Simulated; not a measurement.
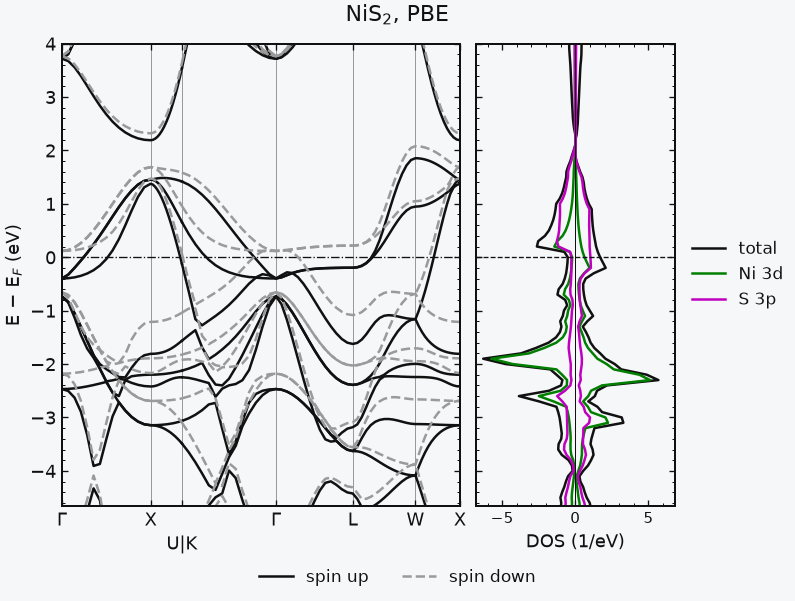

Band structure and density of states. Energies are counted from the Fermi level. The partial curves are projected on Löwdin-orthogonalised atomic shells. Spin-down states are drawn negative.

Which Bravais lattice do the labels of the path belong to?

Answer. A face-centred cubic lattice: the path Γ–X–U|K–Γ–L–W–X runs through the special points of its Brillouin zone.

Calculation on NiS2, space group Fm-3m (No. 225), 3 atoms in the cell; a = 4.03 Å, b = 4.03 Å, c = 4.03 Å, α = 60.00°, β = 60.00°, γ = 60.00°.

Level of theory: DFT PBE, scalar-relativistic, plane waves, PAW, spin-polarised, 14×14×14 k mesh.

Does this material conduct, going by its bands?

Answer. A metal: 3 spin-up and 1 spin-down bands cross the Fermi level along this path.

What carries the states at the Fermi level?

Answer. By projected weight, the states within 0.3 eV of the Fermi level are S 3p (55 %) and Ni 3d (45 %).

The structure is an invented one, so it need not be a known or stable phase.

Cost: the run behind this (3 atoms in its input, 2 SCF iterations) took 39 s of wall time on one thread of Arm Neoverse V1, with a peak memory of 0.42 GiB. The host was shared, and the program was a development build.
